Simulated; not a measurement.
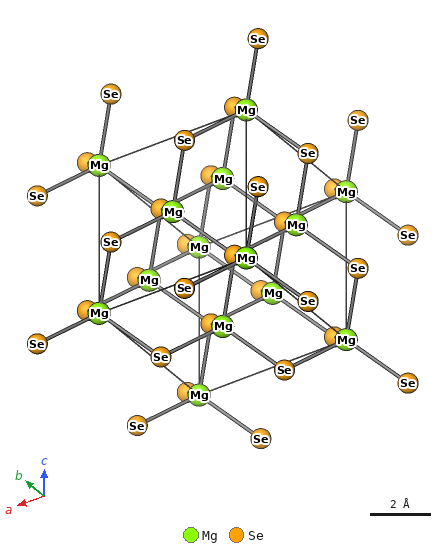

This is crystalline MgSe (built on the zincblende type) at its r2SCAN-relaxed geometry. The picture is a ball-and-stick view of the conventional cell (4 times the calculation's cell), seen from a free direction. Lengths and directions refer to the drawn axes.

Theory: DFT, PBE, plane waves, PAW. Set-up: plane-wave cutoff 420 eV; k-point mesh 8 × 8 × 8; occupations fermi dirac; smearing width 0.02 eV; no spin polarisation.

Now this is done to it. The cell is strained by +0.5 % along [1 0 −1], −0.5 % along [1 0 1], none along the third axis (volume 0.0 %). The atoms were relaxed with r2SCAN under that strain, and this is a single point on that geometry.

The input:
```yaml
crystal:
  lattice:
    - [-0.0148677074, 2.9735414851, 2.9735414851]
    - [2.9735414851, -0.0148677074, 2.9735414851]
    - [2.9586737777, 2.9586737777, 0.0]
  atoms:
    - { symbol: Mg, position: [-0.0009220394, -0.0009220394, 0.0009220394] }
    - { symbol: Se, position: [0.2509220394, 0.2509220394, 0.2490779606] }
kpoints:
  mp_grid: { grid: [8, 8, 8] }
  band_path:
    path:
      - [0.0, 0.0, 0.0]
      - [-0.5, -0.5, 0.0]
      - [-0.375, -0.375, 0.25]
      - [-0.375, 0.0, 0.375]
      - [0.0, 0.0, 0.5]
      - [-0.5, -0.25, 0.25]
    npoints: 1
hamiltonian:
  xc: pbe
scf:
  occupations: { method: fermi_dirac, width: 0.02 }
  n_extra_bands: 4
output:
  forces: true
  stress: true
  eigenvalues: true
```

Command:
```bash
dft run input.yaml --threads 4 --pin off --max-ram 4608MiB --backend cpu --events-out ev --progress --plain --runs-dir out
```

> Predict the response.

The energy changes by less than 1 meV per atom. The pressure goes from 1.1 to 1.1 GPa. The principal stresses (compression positive) are 1.4 GPa along [1 0 1], 1.1 GPa along b, 0.9 GPa along [1 0 −1]. The forces stay under 0.01 eV/Å. The band gap goes from 2.65 to 2.62 eV. The space group (tolerance 0.01 Å) goes from F-43m (No. 216) to Imm2 (No. 44).

Timing: of two timed runs behind this (PBE single point; inputs of 2 atoms), the shorter took 1.2 s of wall time and the longer 2.8 s, on 4 threads of Arm Neoverse V1. The hosts were shared with other jobs. The program was a development build.
